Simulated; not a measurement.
Si₃₁C₃₃: several calculations on one system

## 1. Relaxation

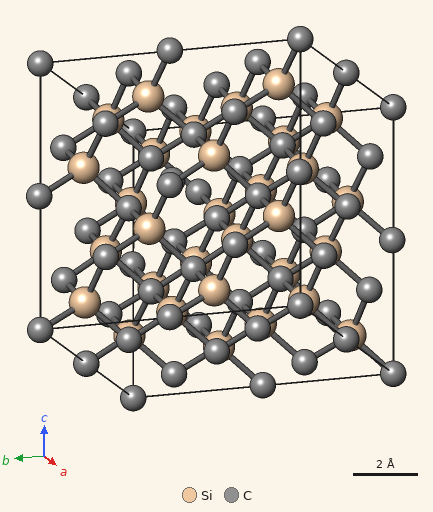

A defect cell of composition Si31C33 (cell charge −1), before the relaxation. The picture is a ball-and-stick view of the cell of the calculation (origin shifted), seen from a free direction.

All numbers below come from DFT, PBEsol, PAW, plane waves.

Set-up: plane-wave cutoff 420 eV; k-point mesh 1 × 1 × 1; mesh shifted by (0.25, 0.25, 0.25); collinear spin; atoms relaxed in a fixed cell; force threshold 0.03 eV/Å; at most 80 steps.

```
Si C
1.0
     8.71371    0.00000    0.00000
     0.00000    8.71371    0.00000
     0.00000    0.00000    8.71371
Si C
31 33
Cartesian
  0.0261 8.6767 8.7007
  0.0182 0.0476 4.3612
  0.0041 4.3582 0.0172
  0.0314 4.3550 4.3542
  4.3851 8.6746 0.0037
  4.3596 8.7071 4.3193
  4.3577 4.3654 0.0319
  2.1932 2.1856 8.7025
  2.1677 2.1805 4.3896
  2.1990 6.5250 8.7055
  2.1785 6.5601 4.3918
  6.5222 2.1735 0.0036
  6.5517 2.1818 4.3748
  6.5346 6.5818 0.0168
  6.5313 6.5276 4.3433
  2.1753 0.0119 2.2144
  2.1945 0.0251 6.5331
  2.1651 4.3511 2.1918
  2.2102 4.4026 6.5347
  6.5122 8.7066 2.1651
  6.5621 8.6863 6.5312
  6.5064 4.3379 2.2043
  6.5095 4.3618 6.4984
  8.7007 2.1669 2.1852
  0.0135 2.1802 6.5240
  8.6847 6.5438 2.1342
  8.6803 6.5216 6.5060
  4.3671 2.1945 2.2025
  4.3387 2.1971 6.5113
  4.3112 6.5755 2.2063
  4.3783 6.5180 6.5243
  4.3538 4.3633 4.3410
  1.0600 1.0832 1.0867
  1.0858 1.1122 5.4467
  1.0752 5.4187 1.0891
  1.0880 5.4354 5.4536
  5.4113 1.1160 1.0909
  5.4530 1.0613 5.4590
  5.4329 5.4581 1.0826
  5.4340 5.4644 5.4335
  3.3112 3.2803 1.0787
  3.2957 3.2607 5.4622
  3.2750 7.6032 1.0973
  3.2574 7.6235 5.4180
  7.6371 3.2740 1.0962
  7.6280 3.2730 5.4410
  7.6138 7.6423 1.0932
  7.6163 7.6107 5.4530
  3.2705 1.1009 3.2608
  3.2643 1.1122 7.6313
  3.3025 5.4520 3.2607
  3.2854 5.4376 7.6610
  7.6250 1.1069 3.2559
  7.5701 1.0805 7.6278
  7.6071 5.4665 3.2680
  7.5905 5.4633 7.6390
  1.0744 3.2731 3.2464
  1.1075 3.2857 7.6517
  1.0737 7.6514 3.2781
  1.0929 7.6228 7.6214
  5.4568 3.2613 3.2762
  5.4375 3.2628 7.6370
  5.4281 7.5886 3.2565
  5.4558 7.6406 7.6353
```

**Where does the relaxation end?**

The largest move is that of C61, 0.23 Å along [−1 1 1]. Largest moves by element: C 0.23 Å, Si 0.09 Å. The cell doesn't change. Some distances before and after: C32–C42 1.895 → 1.662 Å, C32–C61 1.888 → 1.663 Å, C32–C40 1.890 → 1.676 Å, C32–C51 1.859 → 1.663 Å. Bond angles that change, for instance: C53–Si13–C61 108.1° → 115.1°, Si19–C42–Si29 110.6° → 103.7°, C51–Si11–C59 108.7° → 115.1°. Over 3 geometry steps the energy falls by 2.223 eV per cell of the calculation. The largest force component goes from 2.3 to 0.012 eV/Å. The run took 37 s on 7 threads of Arm Neoverse-V2, peak memory 1.8 GiB.

The end point in the same view:

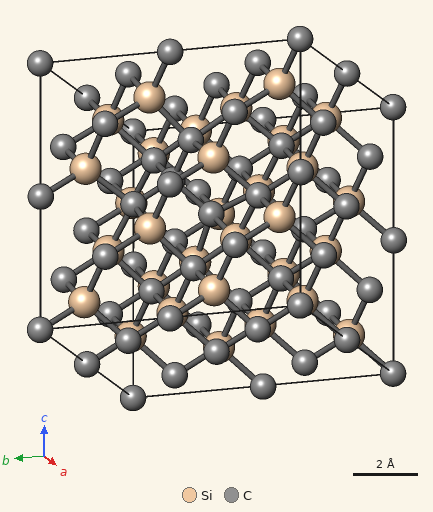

Limits of the set-up: the cell is charged, on a uniform background, and energies carry no finite-size correction.

## 2. Relaxation

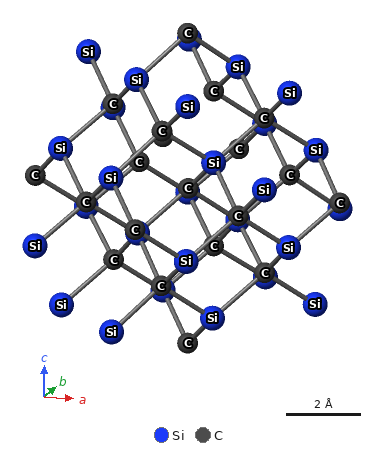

A defect cell of composition Si$_{31}$C$_{33}$, before the relaxation. Style: ball-and-stick. Shown: the atoms within 5.0 Å of the atom that moves most (axes of the cell of the calculation (origin shifted)), slightly off an axis.

Level of theory: DFT, PBEsol, PAW, plane waves.

Set-up: plane-wave cutoff 420 eV; k-point mesh 1 × 1 × 1; mesh shifted by (0.25, 0.25, 0.25); no spin polarisation; atoms relaxed in a fixed cell; force threshold 0.03 eV/Å; at most 80 steps.

```
Si C
1.0
     8.71371    0.00000    0.00000
     0.00000    8.71371    0.00000
     0.00000    0.00000    8.71371
Si C
31 33
Direct
  0.00299 0.99575 0.99851
  0.00208 0.00547 0.50050
  0.00047 0.50016 0.00197
  0.00360 0.49979 0.49970
  0.50324 0.99552 0.00042
  0.50031 0.99925 0.49569
  0.50009 0.50098 0.00366
  0.25170 0.25082 0.99872
  0.24877 0.25024 0.50376
  0.25237 0.74882 0.99906
  0.25001 0.75285 0.50402
  0.74850 0.24943 0.00041
  0.75189 0.25038 0.50206
  0.74993 0.75533 0.00193
  0.74954 0.74912 0.49844
  0.24964 0.00136 0.25413
  0.25184 0.00288 0.74975
  0.24847 0.49934 0.25154
  0.25364 0.50525 0.74994
  0.74735 0.99918 0.24846
  0.75307 0.99686 0.74954
  0.74669 0.49782 0.25297
  0.74704 0.50057 0.74577
  0.99851 0.24868 0.25077
  0.00156 0.25020 0.74870
  0.99667 0.75097 0.24492
  0.99617 0.74843 0.74664
  0.50117 0.25184 0.25276
  0.49792 0.25214 0.74724
  0.49476 0.75461 0.25319
  0.50246 0.74802 0.74874
  0.49964 0.50074 0.49818
  0.12165 0.12431 0.12471
  0.12461 0.12764 0.62507
  0.12339 0.62187 0.12499
  0.12487 0.62378 0.62587
  0.62101 0.12807 0.12520
  0.62580 0.12180 0.62649
  0.62349 0.62639 0.12424
  0.62361 0.62711 0.62356
  0.38000 0.37645 0.12379
  0.37822 0.37421 0.62686
  0.37584 0.87255 0.12593
  0.37383 0.87488 0.62178
  0.87645 0.37573 0.12581
  0.87540 0.37561 0.62442
  0.87377 0.87704 0.12546
  0.87406 0.87342 0.62580
  0.37533 0.12634 0.37421
  0.37462 0.12764 0.87579
  0.37900 0.62568 0.37420
  0.37704 0.62403 0.87919
  0.87506 0.12703 0.37365
  0.86876 0.12400 0.87537
  0.87300 0.62735 0.37504
  0.87110 0.62698 0.87666
  0.12330 0.37563 0.37256
  0.12710 0.37707 0.87813
  0.12322 0.87808 0.37620
  0.12543 0.87481 0.87464
  0.62623 0.37428 0.37598
  0.62402 0.37445 0.87644
  0.62294 0.87088 0.37372
  0.62612 0.87685 0.87624
```

Question: What does the optimiser find from here?

Answer: Over 4 geometry steps the energy falls by 2.236 eV per cell of the calculation. Largest force component: 2.3 eV/Å at the start, 0.019 eV/Å at the end. The largest move is that of C61, 0.23 Å along [−1 1 1]. By element the largest moves are C 0.23 Å, Si 0.09 Å. The cell stays as it was. Some distances before and after: C32–C42 1.895 → 1.668 Å, C32–C40 1.890 → 1.667 Å, C32–C51 1.859 → 1.668 Å, Si29–C42 1.822 → 1.930 Å. Bond angles that change, for instance: C53–Si13–C61 108.1° → 114.7°, Si19–C42–Si29 110.6° → 104.3°, Si15–C63–Si30 112.1° → 106.3°.

The end point in the same view:

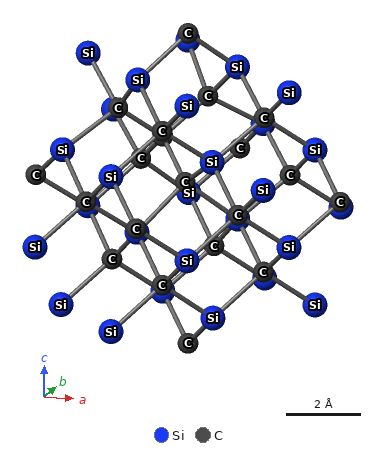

## 3. Defect

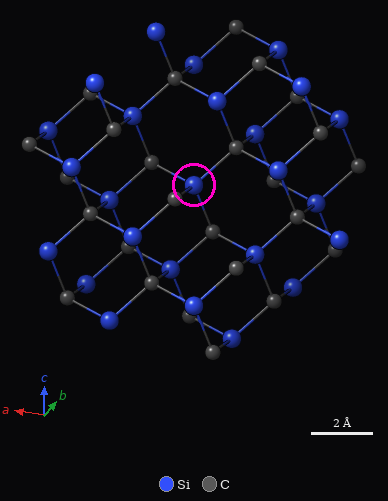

Perfect SiC. Style: ball-and-stick. Shown: the atoms within 6.0 Å of one point, in a slice 5.0 Å thick across the line of sight, from a free direction.

Method: DFT, PBEsol, PAW, plane waves. Settings: plane-wave cutoff 420 eV; k-point mesh 1 × 1 × 1; mesh shifted by (0.25, 0.25, 0.25); no spin polarisation. Fermi-Dirac smearing of 0.01 eV. A uniform background neutralises the charged cell. The axes drawn are those of the host's conventional cell.

A silicon atom is replaced by carbon at the ringed place, in charge state +2. The supercell has 64 sites, and the atoms are relaxed at the host's cell.

Q: Predict the relaxed surroundings of the defect.

A: In the host the Si atom has 4 C at 1.89 Å; the C atom ends with 4 C at 1.64 to 1.69 Å. Of the host's atoms, a carbon atom moves furthest from its site, by 0.24 Å.

The relaxed defect, seen from the same direction:

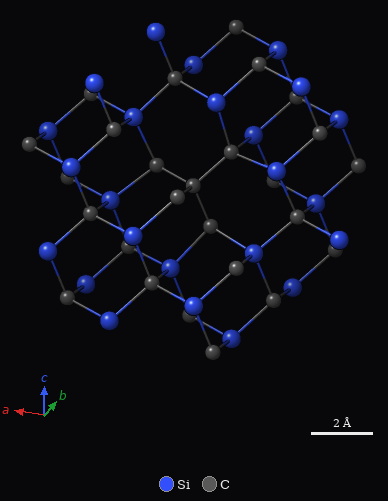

Limits of the set-up: the cell is charged, on a uniform background, and energies carry no finite-size correction.

## 4. Defect

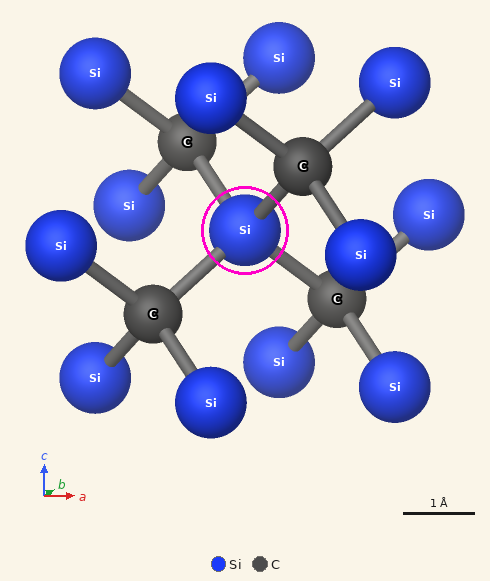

Perfect SiC. Style: ball-and-stick. Shown: the atoms within 3.3 Å of one point, slightly off an axis.

Computed with an electronic-structure code, DFT, PBEsol, PAW, plane waves. Settings: plane-wave cutoff 420 eV; k-point mesh 1 × 1 × 1; mesh shifted by (0.25, 0.25, 0.25); collinear spin. Fermi-Dirac smearing of 0.01 eV. A uniform background neutralises the charged cell. The axes drawn are those of the host's conventional cell.

A silicon atom is replaced by carbon at the ringed place, in charge state −1. The supercell has 64 sites, and the atoms are relaxed at the host's cell.

### Predict the relaxed surroundings of the defect.

In the host the Si atom has 4 C at 1.89 Å; the C atom ends with 4 C at 1.66 to 1.68 Å. Of the host's atoms, a carbon atom moves furthest from its site, by 0.22 Å. The cell's net moment is 1.00 μB.

The relaxed defect, seen from the same direction:

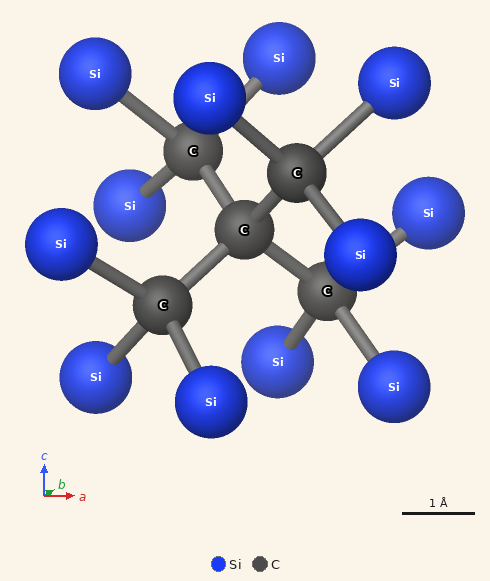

Limits of the set-up: the cell is charged, on a uniform background, and energies carry no finite-size correction.
